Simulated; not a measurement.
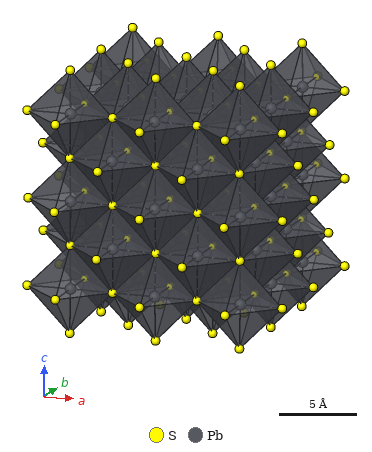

This is the input geometry for a relaxation of a defect cell of composition S$_{33}$Pb$_{31}$ (cell charge −1). The picture is a polyhedral view of the cell of the calculation, seen slightly off an axis.

All numbers below come from DFT, PBEsol, PAW, plane waves.

Set-up: plane-wave cutoff 420 eV; k-point mesh 1 × 1 × 1; mesh shifted by (0.25, 0.25, 0.25); collinear spin; atoms relaxed in a fixed cell; force threshold 0.03 eV/Å; at most 80 steps.

```
CELL_PARAMETERS angstrom
11.80000 0.00000 0.00000
0.00000 11.80000 0.00000
0.00000 0.00000 11.80000
ATOMIC_POSITIONS crystal
S 0.25013 0.99960 0.99909
S 0.25019 0.00151 0.49875
S 0.24929 0.50080 0.99866
S 0.25243 0.50108 0.49966
S 0.74694 0.99998 0.99857
S 0.75296 0.99893 0.49937
S 0.75258 0.49851 0.99857
S 0.74964 0.50204 0.50213
S 0.99813 0.24991 0.00114
S 0.99943 0.24869 0.50218
S 0.00261 0.75386 0.99766
S 0.99899 0.74794 0.49893
S 0.50019 0.25009 0.00060
S 0.49998 0.24841 0.49928
S 0.49998 0.75124 0.99909
S 0.50010 0.74933 0.50116
S 0.99950 0.00262 0.24852
S 0.99873 0.99641 0.74760
S 0.99968 0.49822 0.24682
S 0.99869 0.50013 0.74847
S 0.50455 0.00077 0.24752
S 0.50414 0.99758 0.74936
S 0.50191 0.50029 0.24777
S 0.50081 0.50011 0.75141
S 0.50109 0.50265 0.49807
S 0.25039 0.24811 0.25209
S 0.25093 0.24964 0.75469
S 0.24753 0.74634 0.25053
S 0.25366 0.74936 0.75202
S 0.75095 0.24883 0.25280
S 0.74684 0.25140 0.75195
S 0.75155 0.74870 0.25022
S 0.75033 0.74874 0.74995
Pb 0.00250 0.99998 0.00061
Pb 0.00229 0.00195 0.49936
Pb 0.00069 0.49860 0.00091
Pb 0.99935 0.49960 0.49877
Pb 0.49906 0.99690 0.00094
Pb 0.49819 0.00114 0.49881
Pb 0.50173 0.50027 0.99903
Pb 0.25219 0.24993 0.00092
Pb 0.24949 0.25065 0.49938
Pb 0.25244 0.74715 0.99923
Pb 0.25021 0.74946 0.49991
Pb 0.74754 0.24971 0.00044
Pb 0.74925 0.25092 0.49739
Pb 0.75189 0.75274 0.00069
Pb 0.74414 0.74950 0.50194
Pb 0.25085 0.99943 0.24984
Pb 0.24556 0.00080 0.75057
Pb 0.25272 0.49923 0.25126
Pb 0.24979 0.49999 0.75029
Pb 0.75048 0.00161 0.25311
Pb 0.75079 0.99983 0.74983
Pb 0.75022 0.49972 0.24901
Pb 0.75080 0.50058 0.74926
Pb 0.00228 0.24988 0.25209
Pb 0.99805 0.25170 0.75120
Pb 0.99735 0.74828 0.25038
Pb 0.00109 0.75159 0.75035
Pb 0.49880 0.24966 0.24969
Pb 0.50203 0.24916 0.75139
Pb 0.49935 0.75294 0.25205
Pb 0.49805 0.75023 0.75165
```

What does the optimiser find from here?

Answer. After 3 geometry steps the energy has fallen by 0.216 eV per cell of the calculation. The largest force component goes from 0.32 to 0.03 eV/Å. The largest moves, 0.077 Å, are those of Pb61 and Pb64. Pb64 goes roughly along [0 −2 −3]. Largest moves by element: Pb 0.077 Å, S 0.056 Å. The cell stays as it was. Among the contacts that change: S22–Pb50 3.052 → 2.957 Å, S8–Pb55 2.987 → 2.914 Å, S14–Pb62 2.975 → 2.911 Å, S23–Pb63 2.982 → 2.920 Å. Bond angles that change, for instance: S4–Pb42–S14 89.8° → 93.0°, S21–Pb63–S28 92.7° → 89.7°, S4–Pb52–S24 89.7° → 92.2°. The program noted that the starting moments weren't kept.

After the run, drawn alike:

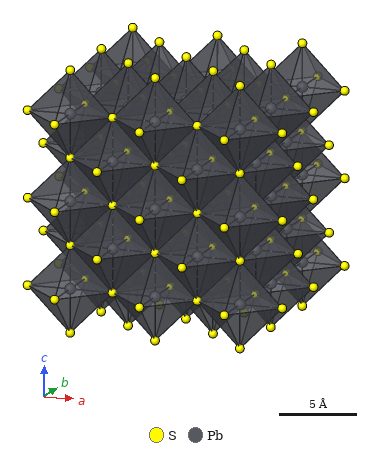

Limits of the set-up: the cell is charged, on a uniform background, and energies carry no finite-size correction.

Cost: the PBEsol relaxation behind this (64 atoms in its input) took 8 s on one NVIDIA GB200 GPU, with 8 threads of Arm Neoverse V2. Launch command: `dft run in.yaml --threads 8 --pin off --max-ram 118750MiB --runs-dir r --events-out ev --progress --plain --backend cuda --devices 0, --max-vram 170GiB`. The host was shared, and the program was a development build.
